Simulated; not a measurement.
A series of calculations on CHF₃

## 1. Relaxation

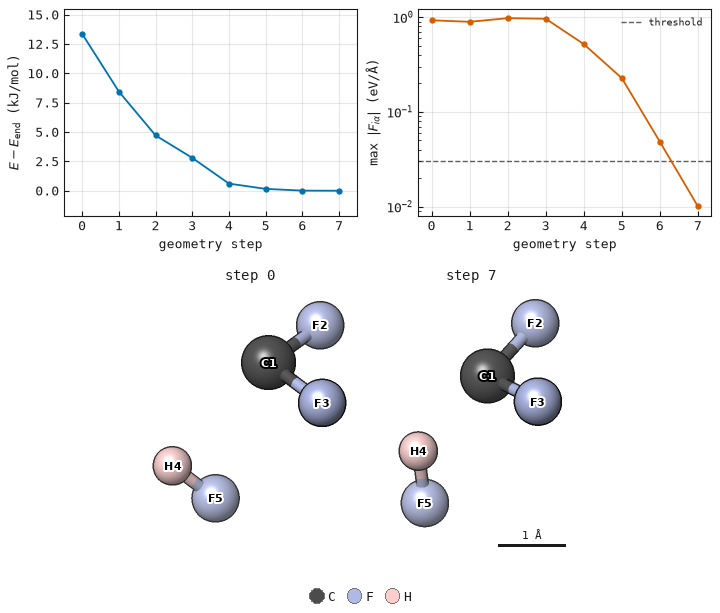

First and last geometry of a relaxation of CHF$_{3}$, with the history of the run. A ball-and-stick model, seen from a free direction.

The run was meant to prepare an end point of a later path (reaction) calculation, from a guessed geometry; whether the relaxed structure still is that end point isn't judged here.

Level of theory: RKS PBE-D4/def2-SVP.

Input
```yaml
crystal:
  periodic: [false, false, false]
  atoms:
    - { symbol: C, position_ang: [-0.299995, -0.481126, -0.696218] }
    - { symbol: F, position_ang: [-0.134972, -1.627118, -0.079314] }
    - { symbol: F, position_ang: [0.795263, -0.310276, -1.393581] }
    - { symbol: H, position_ang: [-0.56524, 1.290469, 0.847621] }
    - { symbol: F, position_ang: [0.205043, 1.128152, 1.321392] }
basis:
  gaussian: { orbitals: def2-SVP }
hamiltonian:
  xc: pbe
  dispersion: d4
relax:
  f_tol: 0.03
  max_steps: 50
```

Run as
```bash
dft run input.yaml --threads 1 --pin off --max-ram 2048MiB --backend cpu --events-out ev --progress --plain --runs-dir out
```

> What do the curves and the structures tell?

It converged. The energy falls by 13.4 kJ/mol in 7 geometry steps. Largest force component: 0.93 eV/Å at the start, 0.01 eV/Å at the end. The atom that moves furthest after the best rigid fit is H4 (0.45 Å). Largest moves by element: H 0.45 Å, C 0.25 Å, F 0.19 Å. Among the contacts that change: H4–F5 0.919 → 0.964 Å, C1–F2 1.312 → 1.302 Å. Cost: 20 s on 1 thread of Intel(R) Xeon(R) Processor @ 2.50GHz (Skylake/Cascade Lake), with other jobs on the host, peak memory 0.12 GiB.

Limits of the set-up: the start holds two separate molecules, 2.4 Å apart at their closest, whose relative position is a soft coordinate.

## 2. Relaxation

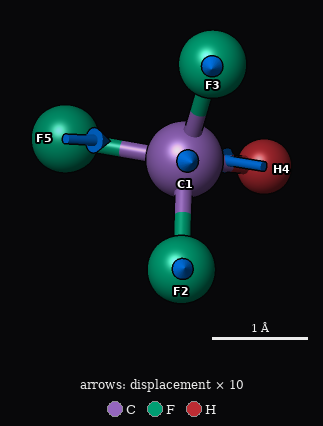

This is a relaxation of CHF$_{3}$. The starting structure is drawn; blue arrows show the displacements, magnified 10 times. The two geometries are superimposed by the best rigid fit.

A ball-and-stick model, seen at a tilt.

The run was meant to prepare an end point of a later path (reaction) calculation, from a guessed geometry; whether the relaxed structure still is that end point isn't judged here.

Computed with RKS PBE-D4/def2-SVP.

Input file:
```yaml
crystal:
  periodic: [false, false, false]
  atoms:
    - { symbol: C, position_ang: [-0.062489, 0.035327, -0.030431] }
    - { symbol: F, position_ang: [-0.045146, -1.311584, 0.053655] }
    - { symbol: F, position_ang: [1.169373, 0.460891, -0.379107] }
    - { symbol: H, position_ang: [-0.750894, 0.310113, -0.859382] }
    - { symbol: F, position_ang: [-0.310744, 0.505352, 1.215165] }
basis:
  gaussian: { orbitals: def2-SVP }
hamiltonian:
  xc: pbe
  dispersion: d4
relax:
  f_tol: 0.03
  max_steps: 50
```

Launched with:
```bash
dft run input.yaml --threads 1 --pin off --max-ram 2048MiB --backend cpu --events-out ev --progress --plain --runs-dir out
```

### What happened in the run?

After 2 geometry steps the energy has fallen by 7.36 kJ/mol. The largest force component goes from 0.91 to 0.018 eV/Å. The largest move after the best rigid fit is that of H4, 0.075 Å. Largest moves by element: H 0.075 Å, F 0.064 Å, C 0.032 Å. Near-neighbour distances that change, for instance: C1–F2 1.350 → 1.344 Å. Among the angles between lasting bonds that change: H4–C1–F5 119.1° → 110.3°, F3–C1–H4 107.1° → 110.3°, F2–C1–H4 107.5° → 110.3°. Cost: 7.7 s on 1 thread of Intel(R) Xeon(R) Processor @ 2.50GHz (Skylake/Cascade Lake) (shared host), peak memory 0.12 GiB.

## 3. Path

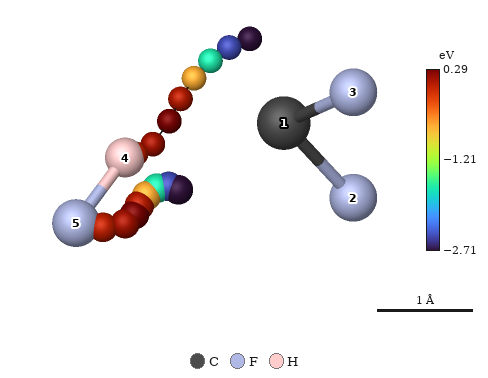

A search for the minimum-energy path of CHF3 by the nudged elastic band. Images are numbered from 0 (start) to 8 (end). The start is drawn whole; smaller spheres mark the moving atoms (H, F) in the later images, joined by lines and coloured by the energy of the image relative to the start. Style: ball-and-stick. Shown from a free direction.

These are results of RKS PBE-D4/def2-SVP, not measurements.

Input
```yaml
crystal:
  periodic: [false, false, false]
  atoms:
    - { symbol: C, position_ang: [-0.214726, -0.34919, -0.507681] }
    - { symbol: F, position_ang: [-0.226955, -1.586929, -0.103033] }
    - { symbol: F, position_ang: [0.720564, -0.270591, -1.410436] }
    - { symbol: H, position_ang: [-0.395513, 0.923846, 0.64366] }
    - { symbol: F, position_ang: [0.116728, 1.282965, 1.377389] }
basis:
  gaussian: { orbitals: def2-SVP }
hamiltonian:
  xc: pbe
  dispersion: d4
neb:
  order_check: false
  images: 7
  f_tol: 0.05
  max_iterations: 60
  final_atoms:
    - { symbol: C, position_ang: [-0.04865648, 0.02825998, -0.00686674] }
    - { symbol: F, position_ang: [-0.29355882, -1.26833369, 0.25015239] }
    - { symbol: F, position_ang: [0.70008426, 0.11201311, -1.12022371] }
    - { symbol: H, position_ang: [-1.00620298, 0.58261119, -0.14281364] }
    - { symbol: F, position_ang: [0.64843202, 0.54555041, 1.01965069] }
  initial_path:
    images:
      - { positions_ang: [[-0.214726, -0.34919, -0.507681], [-0.226955, -1.586929, -0.103033], [0.720564, -0.270591, -1.410436], [-0.395513, 0.923846, 0.64366], [0.116728, 1.282965, 1.377389]] }
      - { positions_ang: [[-0.30194047, -0.31521841, -0.43880675], [-0.21410247, -1.53163359, -0.02268055], [0.69625746, -0.1484448, -1.316681], [-0.23142027, 0.84419066, 0.47465212], [0.05130374, 1.15120714, 1.30341518]] }
      - { positions_ang: [[-0.38915493, -0.28124681, -0.3699325], [-0.20124994, -1.47633818, 0.0576719], [0.67195092, -0.0262986, -1.222926], [-0.06732753, 0.76453533, 0.30564423], [-0.01412051, 1.01944927, 1.22944137]] }
      - { positions_ang: [[-0.4763694, -0.24727522, -0.30105825], [-0.18839742, -1.42104277, 0.13802435], [0.64764438, 0.09584759, -1.129171], [0.0967652, 0.68487999, 0.13663635], [-0.07954477, 0.88769141, 1.15546755]] }
      - { positions_ang: [[-0.56358386, -0.21330363, -0.23218399], [-0.17554489, -1.36574736, 0.2183768], [0.62333784, 0.21799379, -1.03541601], [0.26085794, 0.60522465, -0.03237154], [-0.14496902, 0.75593354, 1.08149374]] }
      - { positions_ang: [[-0.43485202, -0.15291273, -0.17585468], [-0.20504837, -1.34139394, 0.2263207], [0.64252444, 0.19149862, -1.05661793], [-0.05590729, 0.59957129, -0.05998206], [0.05338124, 0.70333776, 1.06603298]] }
      - { positions_ang: [[-0.30612017, -0.09252182, -0.11952537], [-0.23455185, -1.31704052, 0.2342646], [0.66171105, 0.16500345, -1.07781986], [-0.37267252, 0.59391792, -0.08759259], [0.2517315, 0.65074198, 1.05057221]] }
      - { positions_ang: [[-0.17738833, -0.03213092, -0.06319605], [-0.26405533, -1.2926871, 0.2422085], [0.68089765, 0.13850828, -1.09902178], [-0.68943775, 0.58826455, -0.11520311], [0.45008176, 0.59814619, 1.03511145]] }
      - { positions_ang: [[-0.04865648, 0.02825998, -0.00686674], [-0.29355882, -1.26833369, 0.25015239], [0.70008426, 0.11201311, -1.12022371], [-1.00620298, 0.58261119, -0.14281364], [0.64843202, 0.54555041, 1.01965069]] }
```

Launched with:
```bash
dft run input.yaml --threads 1 --pin off --max-ram 2048MiB --backend cpu --events-out ev --progress --plain --runs-dir out
```

> Describe the path and its energy.

Breaking: H4–F5 (0.96 → 1.22 at the top → 2.02 Å). Forming: C1–F5 (2.52 → 1.99 at the top → 1.34 Å), C1–H4 (1.73 → 1.23 at the top → 1.11 Å). The highest point, image 3, lies 0.29 eV above the start and 3.00 eV above the end; the end is at −2.71 eV relative to the start. The band converged in 19 iterations. The largest component of the band force went from 53 to 0.01 eV/Å. The climbing image converged on the top of the path. Its vibrational analysis gives one imaginary mode (939i cm⁻¹), as a transition state must have.
